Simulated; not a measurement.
Run report: Ge, geometry relaxation (part 1 of 2)

The run: geometry relaxation of Ge (P2₁/m, 2 atoms in the cell). Method and program: DFT PBE, scalar-relativistic, plane waves, PAW, no spin polarisation.

The structure was made by a generator, so it may or may not be a known phase. Figures and captions count atoms from 1; the log counts them from 0 in places.

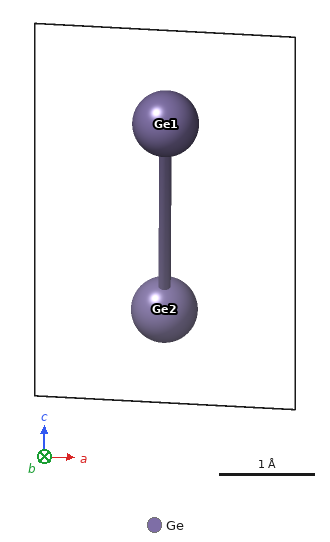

Figure 1. The structure as given in the input (ball-and-stick view of the cell of the calculation, along the b axis; atoms are numbered from 1 in the order of the input). An atom can appear more than once, as a periodic image. Near neighbours in the periodic cell (some may lie outside the picture): Ge has 6 Ge at 2.73 to 2.74 Å.

**Results in brief**

| quantity | value |
| --- | --- |
| outcome | converged |
| space group (tolerance 0.01 Å) | P2₁/m (11) → Cmmm (65) |
| electrons treated | 28 |
| free energy | −8589.4784 eV |
| Fermi energy | 9.987 eV |
| gap on the k-point mesh | none (metallic) |
| pressure | 0.00 GPa |
| final volume | 39.85 Å³ |
| largest force (length of the vector) at the end | under 0.001 eV/Å |
| final cell | a = 2.709 Å, b = 3.825 Å, c = 3.846 Å, α = 90.00°, β = 90.04°, γ = 90.00° |
| hardware | 1 thread of Intel Xeon @ 2.50GHz (Skylake/Cascade Lake), 189 GiB of memory available, shared host |
| wall time | 9.1 min |
| peak memory | 0.99 GiB |

**Input**
```yaml
crystal:
  lattice:
    - [2.74372534, 0.0, 0.0]
    - [0.0, 3.80889905, 0.0]
    - [-0.2079722, 0.0, 3.91447424]
  atoms:
    - { symbol: Ge, position: [0.50238629, 0.25, 0.74936869] }
    - { symbol: Ge, position: [0.49761371, 0.75, 0.25063131] }
basis:
  ecutwfc: 420
kpoints:
  mp_grid: { grid: [20, 14, 14] }
hamiltonian:
  xc: pbe
scf:
  occupations: { method: gaussian, width: 0.1 }
output:
  forces: true
  stress: true
  eigenvalues: true
relax:
  adjacent_minimum: "off"
  f_tol: 0.01
  max_steps: 80
  cell: { stress_tol: 0.05 }
```

Command:
```bash
dft run input.yaml --threads 1 --pin off --max-ram 2560MiB --backend cpu --events-out ev --progress --plain --runs-dir out
```

**The program's output**
```
Engine: dft, x86_64-unknown-linux-gnu
Pseudopotentials: kind: paw
Pseudopotential: Ge, paw, valence charge 14, recommended cutoff 420 eV (normal), Ge.paw
Functional definition: PBE
  parameter kappa = 0.804
  parameter beta = 0.06672455060314922
  exchange = pbe_x(kappa = kappa, mu = beta*pi^2/3)
  correlation = pbe_c(beta = beta)
Crystal: 2 atoms, lattice volume = 40.908 Å³
Basis set: ecut = 420 eV, 807 PW (Γ), exchange–correlation on 40×54×54 points (8 copies of the dense FFT grid, shifted against one another)
Bands: 18, of which v1, the nominal top of the filled ones, is band 14 counted from 1 (13 counted from 0)
Symmetry: 4 space group operations
Space group: P21/m (ITA 11), of the structure as read, at distance tolerance 3.4e-5 Å
k-points: 1136 of 3920
Non-local potential: Ge, projectors of the file, l = 0: 2, l = 1: 2, l = 2: 3, l = 3: 1
PAW form: soft (Blöchl's): semilocal exchange-correlation on the pseudo side does not see the compensation charge
PAW one-centre angular grid: Ge, 590 points (default); XC on 64 Gauss nodes
Initial density: superposition of atomic densities (neutral atoms: chi_scale 0, normalization atom), corrected by the library's trained network
Initial wavefunctions: pseudopotential atomic-orbital guess
Functional: x = pbe(κ = 0.804, μ = 0.2195149727645171), c = pbe(β = 0.06672455060314922)
SCF iter   1: F=—  HF=-8589.468037 eV  |F-HF|=—  |Δ(HF+E_count)|=         —  Δρ=1.12e-3  dr2=3.45e-4  ethr=1.77e-3  ⟨swp⟩=5.2  Hψ=86201  notcnv=0
preconditioner: auto → Kerker (q_TF=auto, 2.561 Å⁻¹)  [metal: Δε(μ)=0.001 eV  Ē_g=23.306 eV  σ=0.100 eV  W_gap=0.00  n_scr=10 (ndim 8)  ℏωp=30.7 eV  f_vac=0.000  D(μ)=1.01/eV (n_scr^D=4)]
SCF iter   2: F=—  HF=-8589.467730 eV  |F-HF|=—  |Δ(HF+E_count)|=   3.07e-4  Δρ=7.93e-4  dr2=1.62e-4  ethr=1.23e-6  ⟨swp⟩=2.0  Hψ=44320  notcnv=0
SCF iter   3: F=—  HF=-8589.467787 eV  |F-HF|=—  |Δ(HF+E_count)|=   5.70e-5  Δρ=4.47e-4  dr2=6.85e-5  ethr=5.78e-7  ⟨swp⟩=2.0  Hψ=31675  notcnv=0
SCF iter   4: F=—  HF=-8589.467845 eV  |F-HF|=—  |Δ(HF+E_count)|=   5.79e-5  Δρ=1.54e-4  dr2=4.79e-6  ethr=2.45e-7  ⟨swp⟩=2.0  Hψ=24875  notcnv=0
SCF iter   5: F=—  HF=-8589.467844 eV  |F-HF|=—  |Δ(HF+E_count)|=   1.47e-6  Δρ=3.24e-5  dr2=4.63e-7  ethr=1.71e-8  ⟨swp⟩=2.0  Hψ=36105  notcnv=0
SCF iter   6: F=—  HF=-8589.467843 eV  |F-HF|=—  |Δ(HF+E_count)|=   2.78e-7  Δρ=1.79e-5  dr2=7.07e-8  ethr=3.57e-10  ⟨swp⟩=5.1  Hψ=90553  notcnv=0
SCF iter   7: F=-8589.467843 eV  HF=-8589.467843 eV  |F-HF|=3.35e-8  |Δ(HF+E_count)|=   5.63e-8  Δρ=7.99e-6  dr2=1.25e-8  ethr=2.52e-10  ⟨swp⟩=4.2  Hψ=63026  notcnv=0
SCF 1 converged in 7 iterations: F = -8589.467843 eV  dr2 = 1.25e-8
  greatest PAW one-centre occupation: 0.998 electrons in one spin orbital (limit 2), on the Ge atom at site 1 (counted from 0), in its partial waves of l = 2
relax step   1: F+E_penalty+E_count = -8589.46784337 eV  Δ(F+E_penalty+E_count) = +0.000e0 eV  max|allowed force component| = 1.576e-2 eV/Å  Δτ_max = 0.0000 Å  P = -1.672 GPa  Ω = 40.908 Å³  (7 SCF iters, dr2 threshold 1.00e-7 eV, accepted)
Crystal: 2 atoms, lattice volume = 39.597 Å³
Basis set: ecut = 420 eV, 771 PW (Γ), exchange–correlation on 40×54×54 points (8 copies of the dense FFT grid, shifted against one another)
Initial density: handed on by an earlier stage of this run
Initial wavefunctions: those handed on with the density
iter 1 solved again at ethr=1.04e-6 eV; its pass at ethr=3.10e-3 eV (dr2=2.92e-4 eV) is discarded
SCF iter   1: F=—  HF=-8589.475466 eV  |F-HF|=—  |Δ(HF+E_count)|=         —  Δρ=1.08e-3  dr2=2.89e-4  ethr=1.04e-6  ⟨swp⟩=2.1  Hψ=127469  notcnv=0
preconditioner: auto → Kerker (q_TF=auto, 2.575 Å⁻¹)  [metal: Δε(μ)=0.003 eV  Ē_g=23.437 eV  σ=0.100 eV  W_gap=0.02  n_scr=10 (ndim 8)  ℏωp=31.2 eV  f_vac=0.000  D(μ)=0.95/eV (n_scr^D=4)]
SCF iter   2: F=—  HF=-8589.475543 eV  |F-HF|=—  |Δ(HF+E_count)|=   7.71e-5  Δρ=7.20e-4  dr2=1.38e-4  ethr=1.03e-6  ⟨swp⟩=1.0  Hψ=20448  notcnv=0
SCF iter   3: F=—  HF=-8589.475605 eV  |F-HF|=—  |Δ(HF+E_count)|=   6.25e-5  Δρ=1.35e-4  dr2=6.51e-6  ethr=4.94e-7  ⟨swp⟩=2.3  Hψ=29227  notcnv=0
SCF iter   4: F=—  HF=-8589.475605 eV  |F-HF|=—  |Δ(HF+E_count)|=   3.10e-7  Δρ=6.32e-5  dr2=2.13e-6  ethr=2.32e-8  ⟨swp⟩=2.0  Hψ=34942  notcnv=0
SCF iter   5: F=—  HF=-8589.475606 eV  |F-HF|=—  |Δ(HF+E_count)|=   8.51e-7  Δρ=2.12e-5  dr2=2.54e-7  ethr=7.61e-9  ⟨swp⟩=2.0  Hψ=25158  notcnv=0
SCF iter   6: F=-8589.475606 eV  HF=-8589.475606 eV  |F-HF|=4.95e-10  |Δ(HF+E_count)|=   6.90e-8  Δρ=3.57e-6  dr2=6.45e-9  ethr=7.14e-10  ⟨swp⟩=4.6  Hψ=69278  notcnv=0
SCF 2 converged in 6 iterations: F = -8589.475606 eV  dr2 = 6.45e-9
relax step   2: F+E_penalty+E_count = -8589.47560640 eV  Δ(F+E_penalty+E_count) = -7.763e-3 eV  max|allowed force component| = 3.664e-3 eV/Å  Δτ_max = 0.0034 Å  P = +0.425 GPa  Ω = 39.597 Å³  energy of the carried Pulay correction = +2.286e-4 eV  (6 SCF iters, dr2 threshold 2.00e-7 eV, accepted)
Crystal: 2 atoms, lattice volume = 39.748 Å³
Basis set: ecut = 420 eV, 767 PW (Γ), exchange–correlation on 40×54×54 points (8 copies of the dense FFT grid, shifted against one another)
iter 1 solved again at ethr=1.95e-7 eV; its pass at ethr=3.10e-3 eV (dr2=5.45e-5 eV) is discarded
SCF iter   1: F=—  HF=-8589.477393 eV  |F-HF|=—  |Δ(HF+E_count)|=         —  Δρ=5.80e-4  dr2=8.46e-5  ethr=1.95e-7  ⟨swp⟩=2.5  Hψ=125227  notcnv=0
preconditioner: auto → Kerker (q_TF=auto, 2.574 Å⁻¹)  [metal: Δε(μ)=0.002 eV  Ē_g=23.427 eV  σ=0.100 eV  W_gap=0.01  n_scr=10 (ndim 8)  ℏωp=31.2 eV  f_vac=0.000  D(μ)=0.95/eV (n_scr^D=4)]
SCF iter   2: F=—  HF=-8589.477396 eV  |F-HF|=—  |Δ(HF+E_count)|=   2.63e-6  Δρ=3.75e-4  dr2=3.67e-5  ethr=1.95e-7  ⟨swp⟩=1.0  Hψ=20448  notcnv=0
SCF iter   3: F=-8589.477398 eV  HF=-8589.477398 eV  |F-HF|=1.30e-7  |Δ(HF+E_count)|=   1.93e-6  Δρ=2.39e-5  dr2=1.26e-7  ethr=7.14e-10  ⟨swp⟩=4.2  Hψ=83818  notcnv=0
SCF 3 converged in 3 iterations: F = -8589.477398 eV  dr2 = 1.26e-7
relax step   3: F+E_penalty+E_count = -8589.47739789 eV  Δ(F+E_penalty+E_count) = -1.791e-3 eV  max|allowed force component| = 9.467e-4 eV/Å  Δτ_max = 0.0031 Å  P = +0.167 GPa  Ω = 39.748 Å³  energy of the carried Pulay correction = +2.018e-4 eV  (3 SCF iters, dr2 threshold 2.00e-7 eV, accepted)
Crystal: 2 atoms, lattice volume = 39.841 Å³
iter 1 solved again at ethr=5.14e-7 eV; its pass at ethr=3.10e-3 eV (dr2=1.44e-4 eV) is discarded
SCF iter   1: F=—  HF=-8589.478475 eV  |F-HF|=—  |Δ(HF+E_count)|=         —  Δρ=9.12e-4  dr2=2.20e-4  ethr=5.14e-7  ⟨swp⟩=2.0  Hψ=124089  notcnv=0
preconditioner: auto → Kerker (q_TF=auto, 2.573 Å⁻¹)  [metal: Δε(μ)=0.010 eV  Ē_g=23.418 eV  σ=0.100 eV  W_gap=0.06  n_scr=10 (ndim 8)  ℏωp=31.1 eV  f_vac=0.000  D(μ)=0.95/eV (n_scr^D=4)]
SCF iter   2: F=—  HF=-8589.478482 eV  |F-HF|=—  |Δ(HF+E_count)|=   6.44e-6  Δρ=5.93e-4  dr2=9.56e-5  ethr=5.14e-7  ⟨swp⟩=1.0  Hψ=20448  notcnv=0
SCF iter   3: F=-8589.478485 eV  HF=-8589.478485 eV  |F-HF|=2.76e-7  |Δ(HF+E_count)|=   3.18e-6  Δρ=3.11e-5  dr2=1.78e-7  ethr=7.14e-10  ⟨swp⟩=5.0  Hψ=99126  notcnv=0
SCF 4 converged in 3 iterations: F = -8589.478485 eV  dr2 = 1.78e-7
relax step   4: F+E_penalty+E_count = -8589.47848518 eV  Δ(F+E_penalty+E_count) = -1.087e-3 eV  max|allowed force component| = 1.474e-4 eV/Å  Δτ_max = 0.0007 Å  P = +0.010 GPa  Ω = 39.841 Å³  energy of the carried Pulay correction = +1.854e-4 eV  (3 SCF iters, dr2 threshold 2.00e-7 eV, accepted)
Crystal: 2 atoms, lattice volume = 39.847 Å³
Basis set: ecut = 420 eV, 773 PW (Γ), exchange–correlation on 40×54×54 points (8 copies of the dense FFT grid, shifted against one another)
iter 1 solved again at ethr=3.67e-8 eV; its pass at ethr=3.10e-3 eV (dr2=1.03e-5 eV) is discarded
SCF iter   1: F=—  HF=-8589.478546 eV  |F-HF|=—  |Δ(HF+E_count)|=         —  Δρ=1.85e-4  dr2=8.23e-6  ethr=3.67e-8  ⟨swp⟩=2.2  Hψ=109745  notcnv=0
preconditioner: auto → Kerker (q_TF=auto, 2.572 Å⁻¹)  [metal: Δε(μ)=0.002 eV  Ē_g=23.418 eV  σ=0.100 eV  W_gap=0.01  n_scr=10 (ndim 8)  ℏωp=31.1 eV  f_vac=0.000  D(μ)=0.95/eV (n_scr^D=4)]
SCF iter   2: F=—  HF=-8589.478545 eV  |F-HF|=—  |Δ(HF+E_count)|=   3.44e-7  Δρ=1.19e-4  dr2=3.57e-6  ethr=2.94e-8  ⟨swp⟩=1.0  Hψ=20448  notcnv=0
SCF iter   3: F=—  HF=-8589.478545 eV  |F-HF|=—  |Δ(HF+E_count)|=   2.01e-7  Δρ=8.98e-6  dr2=1.50e-8  ethr=8.81e-11  ⟨swp⟩=4.3  Hψ=85491  notcnv=0
SCF iter   4: F=-8589.478545 eV  HF=-8589.478545 eV  |F-HF|=7.20e-9  |Δ(HF+E_count)|=   2.08e-9  Δρ=4.69e-6  dr2=3.58e-9  ethr=5.37e-11  ⟨swp⟩=4.0  Hψ=72638  notcnv=0
SCF 5 converged in 4 iterations: F = -8589.478545 eV  dr2 = 3.58e-9
relax step   5: F+E_penalty+E_count = -8589.47854546 eV  Δ(F+E_penalty+E_count) = -6.028e-5 eV  max|allowed force component| = 2.180e-4 eV/Å  Δτ_max = 0.0005 Å  P = -0.001 GPa  Ω = 39.847 Å³  energy of the carried Pulay correction = +1.843e-4 eV  (4 SCF iters, dr2 threshold 2.47e-8 eV, accepted)
Initial wavefunctions: pseudopotential atomic-orbital guess (no wavefunctions were taken with the density)
iter 1 solved again at ethr=4.97e-8 eV; its pass at ethr=3.10e-3 eV (dr2=1.39e-5 eV) is discarded
SCF iter   1: F=—  HF=-8589.477454 eV  |F-HF|=—  |Δ(HF+E_count)|=         —  Δρ=5.28e-4  dr2=2.35e-6  ethr=4.97e-8  ⟨swp⟩=3.0  Hψ=135787  notcnv=0
SCF iter   2: F=—  HF=-8589.478121 eV  |F-HF|=—  |Δ(HF+E_count)|=   6.67e-4  Δρ=2.68e-4  dr2=6.46e-7  ethr=8.38e-9  ⟨swp⟩=2.5  Hψ=30978  notcnv=0
SCF iter   3: F=—  HF=-8589.478349 eV  |F-HF|=—  |Δ(HF+E_count)|=   2.28e-4  Δρ=2.83e-5  dr2=9.43e-9  ethr=2.31e-9  ⟨swp⟩=2.4  Hψ=31827  notcnv=0
SCF iter   4: F=—  HF=-8589.478352 eV  |F-HF|=—  |Δ(HF+E_count)|=   2.50e-6  Δρ=2.73e-6  dr2=2.76e-9  ethr=3.37e-11  ⟨swp⟩=2.0  Hψ=35733  notcnv=0
SCF iter   5: F=—  HF=-8589.478352 eV  |F-HF|=—  |Δ(HF+E_count)|=   5.53e-9  Δρ=8.13e-7  dr2=4.17e-10  ethr=9.86e-12  ⟨swp⟩=2.8  Hψ=36608  notcnv=0
SCF iter   6: F=—  HF=-8589.478352 eV  |F-HF|=—  |Δ(HF+E_count)|=  2.18e-11  Δρ=4.77e-7  dr2=1.21e-10  ethr=1.49e-12  ⟨swp⟩=1.8  Hψ=27917  notcnv=0
SCF iter   7: F=-8589.478352 eV  HF=-8589.478352 eV  |F-HF|=7.28e-12  |Δ(HF+E_count)|=  5.82e-11  Δρ=8.47e-8  dr2=3.71e-12  ethr=1.00e-12  ⟨swp⟩=4.0  Hψ=82224  notcnv=0
SCF 6 converged in 7 iterations: F = -8589.478352 eV  dr2 = 3.71e-12
relax step   6: F+E_penalty+E_count = -8589.47835182 eV  Δ(F+E_penalty+E_count) = +1.936e-4 eV  max|allowed force component| = 2.191e-4 eV/Å  Δτ_max = 0.0000 Å  P = +0.000 GPa  Ω = 39.847 Å³  stress off target by 4.70e-2 GPa  SCF on the basis re-selected at this cell (its energy is not comparable with the rows above)  (7 SCF iters)
```
